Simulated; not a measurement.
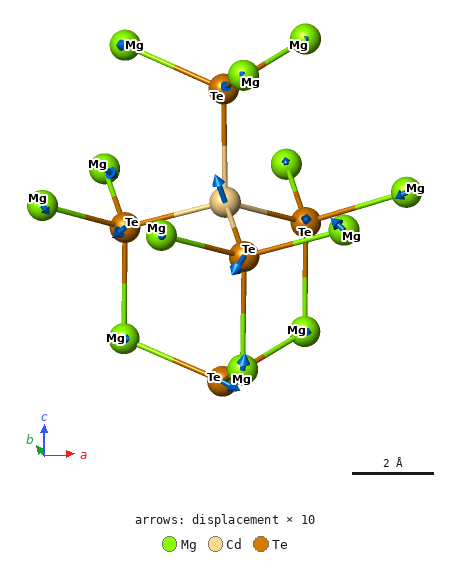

This is a relaxation of a crystal of Mg₄₂Cd₆Te₄₈ (a generated structure, set up in P1). The starting structure is drawn; blue arrows show the displacements, 10 times their true length.

Style: ball-and-stick. Shown: the atoms within 5.0 Å of the atom that moves most (axes of the cell of the calculation), slightly off an axis.

These are results of DFT, PBEsol, PAW, plane waves, not measurements. (plane-wave cutoff 420 eV; k-point mesh 1 × 1 × 1; mesh shifted by (0.25, 0.25, 0.25); no spin polarisation; cell relaxed at fixed alpha, beta, gamma; force threshold 0.03 eV/Å; at most 80 steps)

### What did the optimiser do to the structure, and how much energy did it gain?

After 3 geometry steps the energy has fallen by 4.0 meV per atom. Largest force component: 0.51 eV/Å at the start, 0.011 eV/Å at the end. The pressure goes from 0.05 to −0.01 GPa. The largest moves relative to the cell, 0.080 Å, are those of Cd and Te atoms. Largest moves by element: Cd 0.080 Å, Te 0.079 Å, Mg 0.053 Å. The drawn cell changes at constant volume: a 13.692 → 13.679 Å (−0.1 %), b 15.810 → 15.809 Å (0.0 %), c 14.851 → 14.865 Å (+0.1 %). Among the contacts that change: Cd–Te 2.731 → 2.812 Å, Mg–Te 2.870 → 2.794 Å, Cd–Te 2.880 → 2.817 Å, Cd–Te 2.752 → 2.813 Å. Among the angles between lasting bonds that change: Mg–Te–Cd 112.3° → 109.0°, Te–Cd–Te 107.1° → 109.6°, Mg–Te–Mg 107.7° → 110.0°. The space group stays P1 (No. 1).

The run behind this (96 atoms in its input) took 18 s of wall time on one NVIDIA GB300 GPU, with 8 threads of Arm Neoverse V2. The command was `dft run in.yaml --threads 8 --pin off --max-ram 118750MiB --runs-dir r --events-out ev --progress --plain --backend cuda --devices 0,`. The host was shared, and the program was a development build.
